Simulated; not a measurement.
Input of the run:

```
crystal:
  lattice:
    - [4.4027534407, 0.0, 0.0]
    - [-2.2013767203, 3.8128963262, 0.0]
    - [0.0, 0.0, 7.6384713962]
  atoms:
    - { symbol: Al, position: [0.3333333333, 0.6666666667, 0.1726956918] }
    - { symbol: Al, position: [0.3333333333, 0.6666666667, 0.8273043082] }
    - { symbol: Al, position: [0.6666666667, 0.3333333333, 0.3360063697] }
    - { symbol: Al, position: [0.6666666667, 0.3333333333, 0.6639936303] }
    - { symbol: Al, position: [0.0, 0.0, 0.0] }
    - { symbol: W, position: [0.6666666667, 0.3333333333, 0.0] }
basis:
  ecutwfc: 420
kpoints:
  mp_grid: { grid: [12, 12, 6] }
  band_path:
    path:
      - [[0.0, 0.0, 0.0], [0.5, 0.0, 0.0], [0.33333333, 0.33333333, 0.0], [0.0, 0.0, 0.0], [0.0, 0.0, 0.5], [0.5, 0.0, 0.5], [0.33333333, 0.33333333, 0.5], [0.0, 0.0, 0.5]]
      - [[0.5, 0.0, 0.5], [0.5, 0.0, 0.0]]
      - [[0.33333333, 0.33333333, 0.5], [0.33333333, 0.33333333, 0.0]]
    npoints: 14
hamiltonian:
  xc: pbe
scf:
  occupations: { method: gaussian, width: 0.1 }
  n_extra_bands: 15
output:
  forces: true
  stress: true
  eigenvalues: true
  populations: true
  dos: { projected: true, de: 0.02, nscf_kmesh: { grid: [15, 15, 8] } }
  bader: true
  write_density: true
  write_potential: true
  elf: true
  volumetric_format: npy
```

Launched with:
```bash
dft run input.yaml --threads 1 --pin off --max-ram 2560MiB --backend cpu --events-out ev --progress --plain --runs-dir out
```

What will the band structure and density of states look like? The path is Γ–M–K–Γ–A–L–H–A|L–M|H–K.

A metal: 4 bands cross the Fermi level along this path. At H the nearest levels lie 0.37 eV below and 0.18 eV above the Fermi level. The density of states at the Fermi level is about 2.7 per eV and cell (mean within 0.25 eV), or 0.45 per atom. By projected weight, the states within 0.3 eV of the Fermi level are Al 3p (55 %) and W 5d (40 %).

The structure is an invented one, so it need not be a known or stable phase. Spin-orbit coupling is left out, which matters for W.

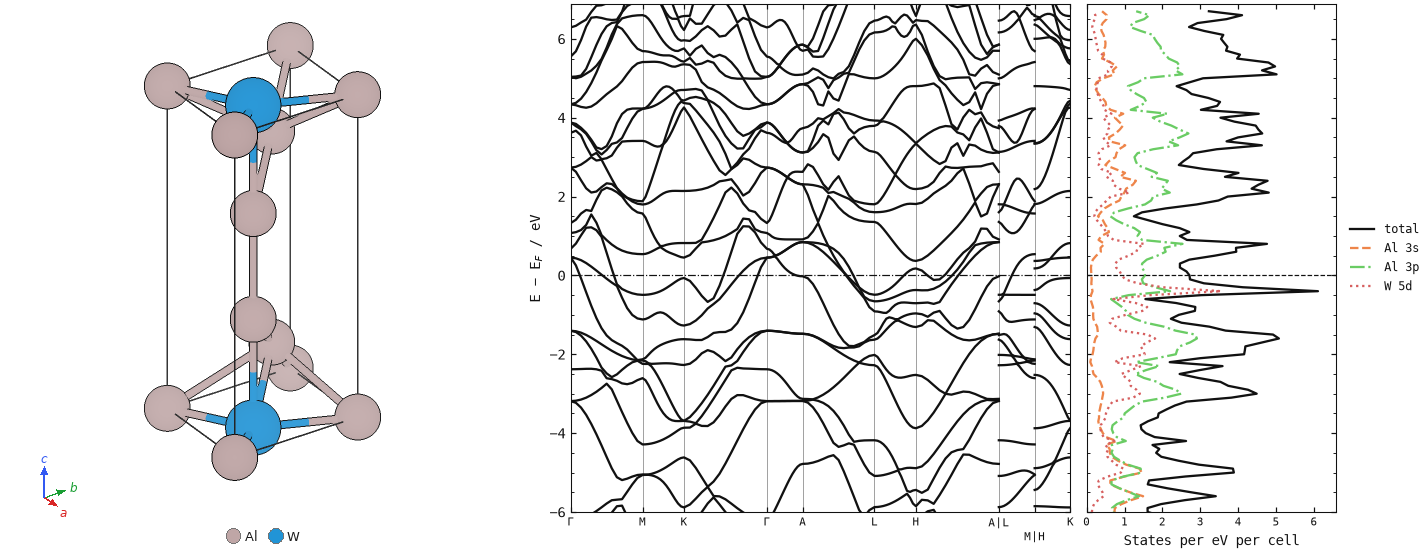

Band structure and density of states, beside the structure. Energies are counted from the Fermi level. The partial curves are projected on Löwdin-orthogonalised atomic shells.

The PBE single point behind this (6 atoms in its input) took 4.3 min of wall time on one thread of Intel Xeon Platinum 8259CL (Skylake/Cascade Lake), with a peak memory of 0.64 GiB. The host was shared with other jobs. The program was a development build.
